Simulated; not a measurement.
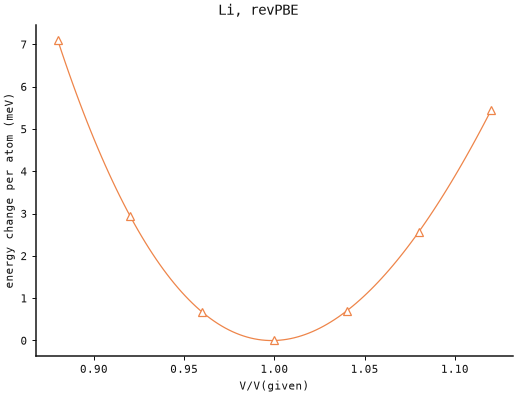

Plotted: energy change per atom against V/V(given) for Li, space group Fd-3m (No. 227).

Starting cell:
```
CELL_PARAMETERS angstrom
0.00000 3.00922 3.00922
3.00922 0.00000 3.00922
3.00922 3.00922 0.00000
ATOMIC_POSITIONS crystal
Li 0.12500 0.12500 0.12500
Li 0.87500 0.87500 0.87500
```

Method: plane-wave DFT, scalar-relativistic PAW made under PBE with cores redone for the functional, no dispersion; the given relaxed cell is scaled uniformly, energy at zero smearing counts from the unscaled cell, pressure at the given Fermi-Dirac smearing is positive in compression. Level: revPBE, no spin polarisation.

wave cutoff 420 eV; smearing width 0.1 eV; k mesh 10×10×10.

V(given) is 27.25 Å³/atom.

This calculation gives: equilibrium volume 27.21 Å³/atom and bulk modulus 5.04 GPa.

Now the level changes from revPBE to PBEsol, each curve being scaled from that level's own relaxed cell. How do these quantities change?

The equilibrium volume falls from 27.21 to 25.32 Å³/atom (−6.9 %) and the bulk modulus rises from 5.04 to 5.47 GPa (+8.5 %).

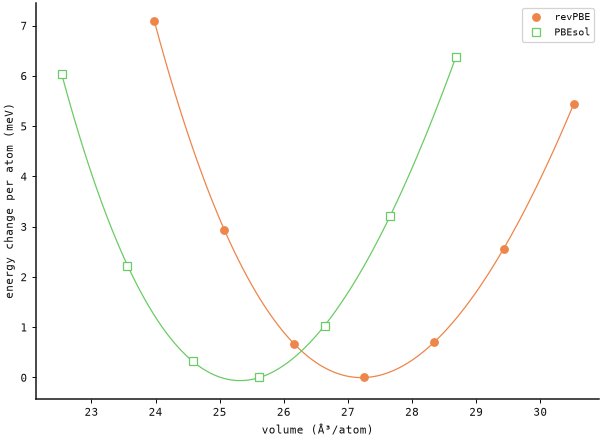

The two results together.

V0 and the bulk modulus come from third-order Birch–Murnaghan fits.

Wall times with 2 atoms in the input: PBEsol equation of state (7 runs), 0.33 to 0.48 s each on 2 threads (processor not recorded); revPBE equation of state (7 runs), 0.79 to 1.3 s each on 2 threads of AMD EPYC 7R43 (Zen 3). This isn't a like-for-like benchmark. Some hosts were shared, and the program was a development build.
